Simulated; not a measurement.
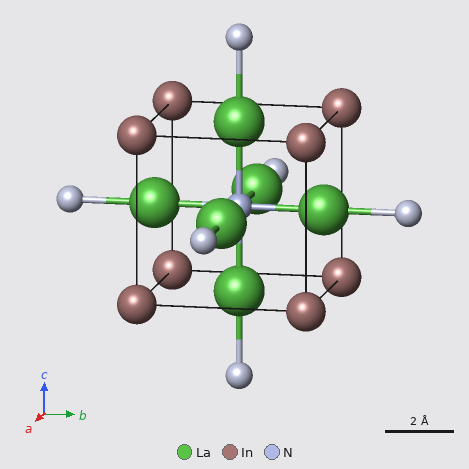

Crystal structure, ball-and-stick style, seen slightly off an axis. The conventional unit cell is drawn as a box. Every bond is drawn to its end, so some atoms lie outside the box, in fainter colours.

La$_{3}$InN, cubic antiperovskite, space group Pm-3m (No. 221), a = 5.142 Å, b = 5.142 Å, c = 5.142 Å, α = 90.00°, β = 90.00°, γ = 90.00°. It derives from a structure type known for this compound. Earlier steps of the study may have refined or changed the cell and positions. It went into a calculation with the program.

This one geometry was computed with an electronic-structure code (DFT, plane waves, PAW) at five levels of theory: PBE, LDA, PBEsol, r2SCAN and PBE with spin-orbit coupling.

Which level gives the highest pressure at this volume, and what does that say about its equilibrium volume?

Highest: PBE (0.0 GPa), r2SCAN (-0.1 GPa) and PBE with spin-orbit coupling (0.0 GPa), which points to the largest equilibrium volume. Lowest, with the smallest volume: LDA (-4.8 GPa). Levels within 0.5 GPa of each other can't be told apart.

How does the band gap change with the level of theory?

All levels give a metal.

Collect the results in a table.

| level | cutoff (eV) | k-mesh of the run's cell | gap (eV) | pressure (GPa) |
| --- | --- | --- | --- | --- |
| PBE | 420 | 6×6×6 | metal | 0.0 |
| LDA | 420 | 6×6×6 | metal | -4.8 |
| PBEsol | 420 | 6×6×6 | metal | -2.9 |
| r2SCAN | 500 | 6×6×6 | metal | -0.1 |
| PBE with spin-orbit coupling | 420 | 6×6×6 | metal | 0.0 |

Gaps are taken on the k-mesh or band path of each run.

Wall-clock times with 5 atoms in the input: LDA single point, 2.6 s; PBEsol single point, 3 s; r2SCAN single point, 5.5 s; PBE single point, 18 s; PBE single point with spin-orbit coupling, 19 s. They ran on 4 threads of Intel Xeon Platinum 8259CL (Skylake/Cascade Lake). Launch command: `dft run input.yaml --threads 4 --pin off --max-ram 8192MiB --backend cpu --events-out ev --progress --plain --runs-dir out`. Each time covers all that its run computed. The hosts were shared with other jobs. The program was a development build.
